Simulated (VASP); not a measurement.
```
Cs Br
1.0
     4.54787    0.00000    0.00000
     0.00000    4.54787    0.00000
     0.00000    0.00000    4.54787
Cs Br
1 1
Direct
  0.00000 0.00000 0.00000
  0.50000 0.50000 0.50000
```

Space group Pm-3m; started from the CsCl prototype, which need not be the ambient phase; changed on purpose from its base cell (hydrostatic strain +5.3%).

Theory: DFT, PBE, plane waves, PAW in VASP 6.6.1.

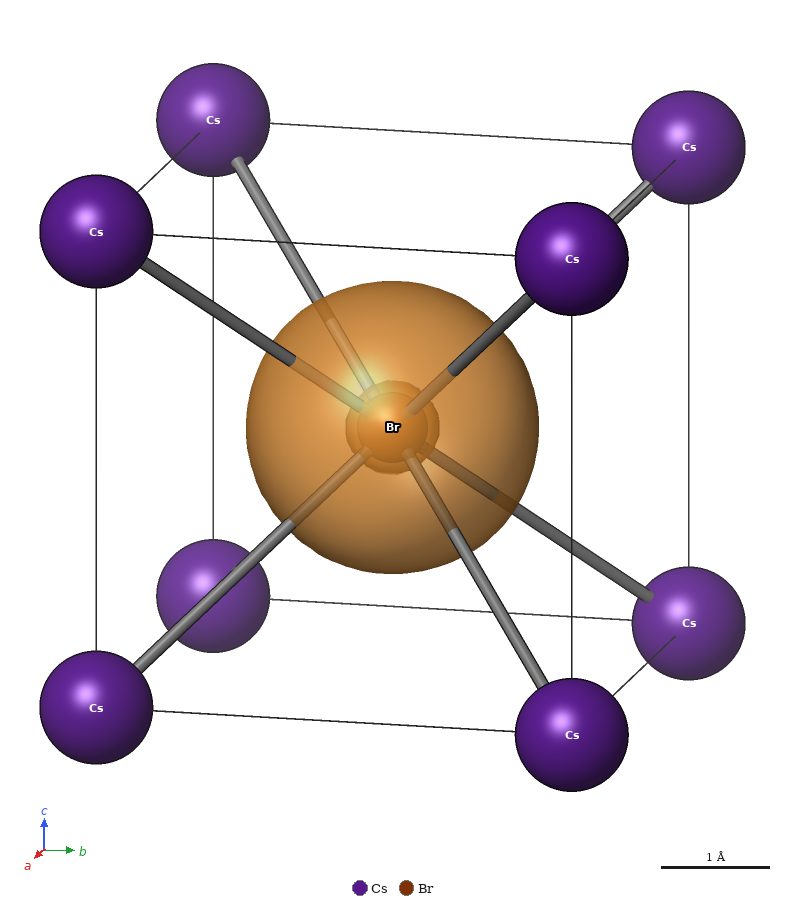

CsBr. Isosurface of the electron localisation function at 0.75 (orange), seen slightly off an axis. Only the valence region is drawn (cores and ρ < 0.01 e/Å³ removed). Sticks mark near contacts.

Core electrons are frozen (PAW), and the valence fields are smoothed inside the atomic spheres.

**Identify the bonds, lone pairs and shells in this picture.**

The surface consists of one region wrapped around Br (its valence shell), counted in one cell of 2 atoms. Any copies at cell faces, edges or corners count once. Along the contacts the grid gives the following. Cs–Br (3.94 Å): the ELF is about 0.05 at the midpoint (a closed-shell, largely ionic contact).

The PBE single point behind this (2 atoms in its input) needed 35 s of wall time on one MPI rank of Intel Xeon Platinum 8488C. Command: `mpirun -np 1 vasp_std`. The host was shared, so the time is rough.
